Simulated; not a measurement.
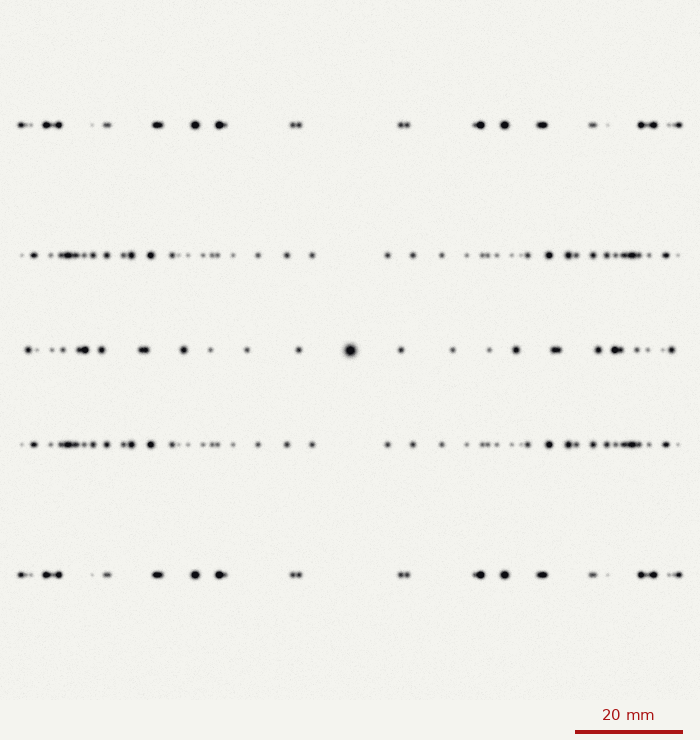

Simulated X-ray rotation photograph: Cu Kα radiation (λ = 1.5418 Å), cylindrical film of radius 57.3 mm unrolled, rotation axis vertical and normal to the beam, kinematic intensities without Lorentz or polarisation factors, the film spanning ±63° about the beam; spots down to d = 1.38 Å.

**Measure the layer lines and find the identity period along the axis.**

The first layer line lies 17.8 mm from the equator, so tan ν = 0.311, sin ν = 0.297 and the period is λ/sin ν = 5.19 Å. Further lines follow at 42.3 mm.

The crystal is ZrS3, space group P2_1/m (No. 11), a = 5.19 Å, b = 3.65 Å, c = 9.25 Å, β = 97.50°. Structure: the geometry relaxed with DFT, PAW plane waves, r2scan; the starting structure was generated, so it need not be a known form of this composition.

**About which axis was it rotated?**

About [100], whose length in the conventional cell is 5.190 Å.

Run time: the run behind this (8 atoms in its input) took 2.1 min of wall time on 2 threads of Arm Neoverse V2, with a peak memory of 0.84 GiB. The host was shared, so the time is rough. The program was a development build.
